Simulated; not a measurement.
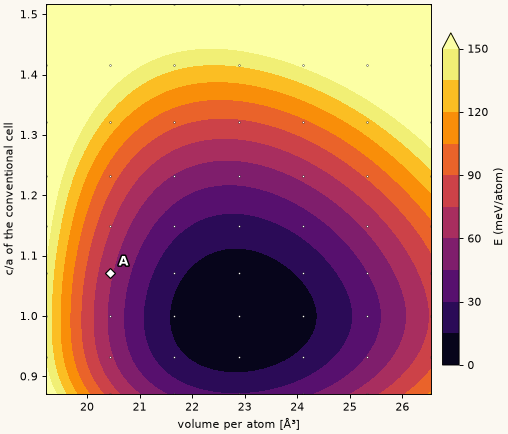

YbAg (Pm-3m, No. 221; 2 atoms in the cell). The energy is mapped over volume and the cell's shape. Coordinates scanned: (1) volume per atom; (2) c/a of the conventional cell. Nothing is relaxed (symmetry fixes all fractional coordinates). The grid has 7 × 9 points. Points are written as (first, second). Energies: meV/atom, counted from the lowest grid point. Theory: DFT PBEsol, scalar-relativistic, plane waves, PAW. Settings: cutoff 420 eV, k-mesh 14×14×14, gaussian smearing 0.15 eV, no spin polarisation.

The picture shows filled contours, dots at the grid points, one colour for all values above the top of the scale, the point A. Between grid points the surface is interpolated.

Which way does the force act at A, and how strong is it?

A, at (20.44 Å³, 1.072), is not a stationary point. The computed force is 51 meV/atom for each Å³ towards larger values of volume per atom and 140 meV/atom for each unit towards smaller values of c/a of the conventional cell.

Time and hardware: the run behind this (2 atoms in its input) took 10 min on 2 threads of Arm Neoverse V1. The command was `dft run input.yaml --threads 2 --pin off --max-ram 5120MiB --backend cpu --events-out ev --progress --plain --runs-dir out`. The host was shared with other jobs. The program was a development build.
